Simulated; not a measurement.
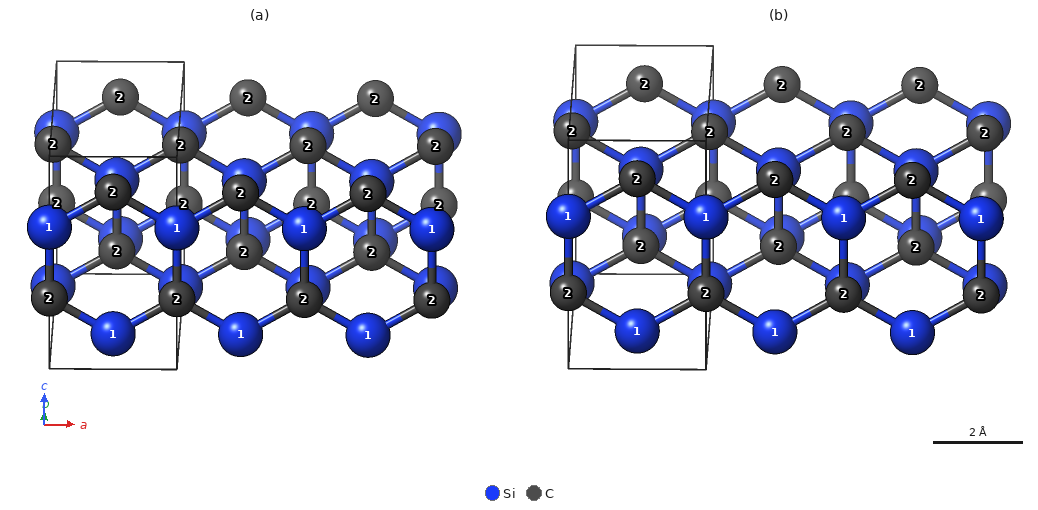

The structure of a crystal of SiC (a generated structure, set up in Fmm2) (coarse preliminary run) before (left) and after (right) a relaxation, at one scale.

Style: ball-and-stick. Shown: the conventional cell (4 times the calculation's cell), repeated 3 × 1 × 1 with one cell outlined, from a free direction. Lengths and directions refer to the drawn axes.

Computed with DFT PBE, scalar-relativistic, plane waves, PAW. Settings: plane-wave cutoff 420 eV; k-point mesh 8 × 8 × 8; occupations gaussian; smearing width 0.1 eV; no spin polarisation; cell and atoms relaxed; force threshold 0.04 eV/Å; at most 70 steps.

### Describe what moved and what it gained.

Over 5 accepted moves (7 points after the start) the energy falls by 389 meV per atom. Largest force component: 0.023 eV/Å at the start, 0.0035 eV/Å at the end. The pressure goes from 42.11 to 0.03 GPa. At 2 points the geometry stayed and the basis and grid were re-selected for the new cell (energy shift of 5.3 meV per atom at most each time). The atoms keep their places relative to the cell (all moves are under 0.005 Å). The drawn cell changes as follows: a 2.873 → 3.102 Å (+8.0 %), b 7.834 → 7.827 Å (−0.1 %), c 4.977 → 5.357 Å (+7.6 %); the volume changes by +16.1 %. Among the contacts that change: Si1–C2 1.659 → 1.789 Å. The space group stays Fmm2 (No. 42). The run took 29 s on 1 thread of Arm Neoverse V2, on a shared host, peak memory 0.33 GiB.

Limits of the set-up: without a dispersion correction the spacing of layers or molecules that only dispersion holds together is unreliable.
